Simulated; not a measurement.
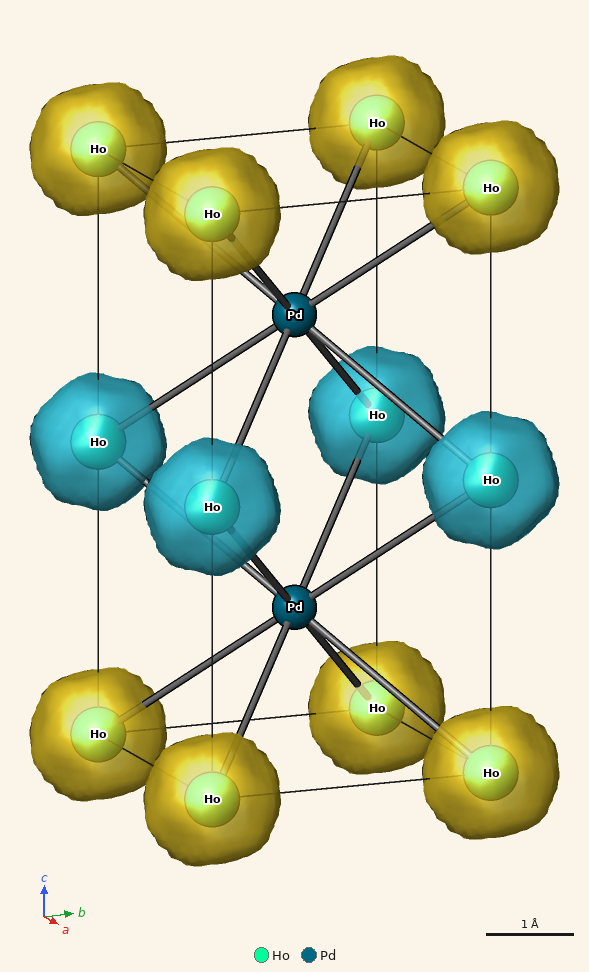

*HoPd. Isosurfaces of the magnetisation density (up minus down) at +0.3 (yellow) and −0.3 e/Å³ (cyan), seen slightly off an axis. Sticks mark near contacts.*

Space group Pm-3m; started from the CsCl prototype; computed pressure about −2 GPa in this cell; the SCF solution may not be the lowest one; Hubbard U of 6 eV on Ho f only; spin-polarised.

The calculation used an electronic-structure code, DFT PBEsol+U, scalar-relativistic, plane waves, PAW.

In a PAW calculation such maps are meaningful between the atoms, not at the nuclei.

### Where is the spin, and how is it ordered?

The spin density sits on Ho: +4.0 μB and −4.0 μB in one cell of 4 atoms: antiferromagnetic in this solution, which needn't be the ground state, with some nearest magnetic neighbours parallel and some opposed. The cell of the calculation (4 atoms) carries 0.0 μB of net spin moment.

Timing: the PBEsol+U single point behind this (4 atoms in its input) took 38 s of wall time on 4 threads of Arm Neoverse N1, with a peak memory of 0.93 GiB. The host was shared, and the program was a development build.
